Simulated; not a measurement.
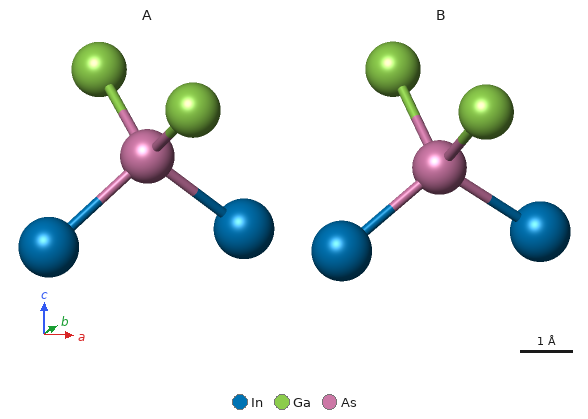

Two geometries of crystalline In26Ga6As32 (a generated structure, set up in P1), drawn at one scale. One is the start of a relaxation, the other its converged end. A ball-and-stick model of the atoms within 4.2 Å of the atom that moves most (axes of the cell of the calculation (origin shifted)), seen slightly off an axis.

Method: DFT, PBEsol, PAW, plane waves. Set-up: plane-wave cutoff 420 eV; k-point mesh 1 × 1 × 1; mesh shifted by (0.5, 0.5, 0.5); no spin polarisation; cell relaxed at fixed shape; force threshold 0.03 eV/Å; at most 80 steps.

Which one is relaxed?

Answer. Structure A is the relaxed one. The energy falls by 29.2 meV per atom in 4 geometry steps. The largest force component goes from 1.3 to 0.0082 eV/Å. The pressure goes from 0.76 to 0.01 GPa. The largest move relative to the cell is that of an As atom, 0.23 Å roughly along [1 0 3]. Largest moves by element: As 0.23 Å, In 0.11 Å, Ga 0.08 Å. The volume changes by +0.4 %, with a = b = c 12.012 → 12.028 Å (+0.1 %). Near-neighbour distances that change, for instance: As–Ga 2.601 → 2.486 Å, As–Ga 2.603 → 2.507 Å, As–In 2.558 → 2.654 Å, As–In 2.617 → 2.657 Å. Among the angles between lasting bonds that change: Ga–As–Ga 108.1° → 115.8°, In–As–In 110.7° → 104.5°. The space group stays P1 (No. 1).

Run time: the run behind this (64 atoms in its input) took 16 s of wall time on one NVIDIA GB300 GPU, with 8 threads of Arm Neoverse V2. Command: `dft run in.yaml --threads 8 --pin off --max-ram 118750MiB --runs-dir r --events-out ev --progress --plain --backend cuda --devices 0,`. The host was shared with other jobs. The program was a development build.
